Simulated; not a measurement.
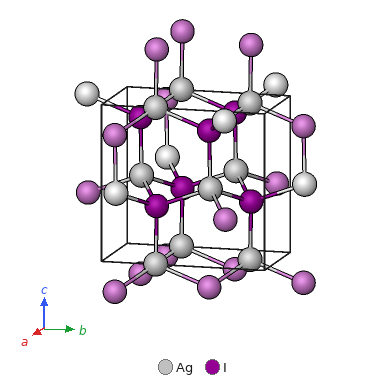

The crystal in a ball-and-stick representation, seen slightly off an axis. The wireframe shows the conventional unit cell. Atoms just outside the outline that bond to atoms inside are added, in fainter colours.

AgI, space group Cmc2_1 (No. 36), a = 4.511 Å, b = 8.056 Å, c = 7.599 Å, α = 90.00°, β = 90.00°, γ = 90.00°. Starting structure: a structure type filled with these elements by a generator (whether the compound takes this form wasn't checked). The cell was then strained or its atoms displaced on purpose. It was run through an electronic-structure code as a DFT input.

This one geometry was computed with an electronic-structure code (DFT, plane waves, PAW) at three levels of theory: r2SCAN, HSE06 and PBE. It was relaxed with r2SCAN and then strained.

**How does the band gap change with the level of theory?**

PBE: a gap of 1.33 eV, direct; r2SCAN: a gap of 1.83 eV, direct; HSE06: a gap of 2.49 eV, direct.

**Collect the results in a table.**

| level | cutoff (eV) | k-mesh of the run's cell | gap (eV) | pressure (GPa) |
| --- | --- | --- | --- | --- |
| r2SCAN | 500 | 6×6×4 | 1.83 | 0.9 |
| HSE06 | 420 | 6×6×2 | 2.49 | 1.4 |
| PBE | 420 | 6×6×4 | 1.33 | 1.6 |

Gaps are taken on the k-mesh, the band path or extra points of each run.

Wall-clock times with 4 atoms in the input: PBE single point, 7.5 s; r2SCAN single point, 14 s; HSE06 single point, 2.1 min. They ran on 4 threads of Arm Neoverse V1. The times give a sense of scale, and aren't a controlled comparison. The hosts were shared, and the program was a development build.
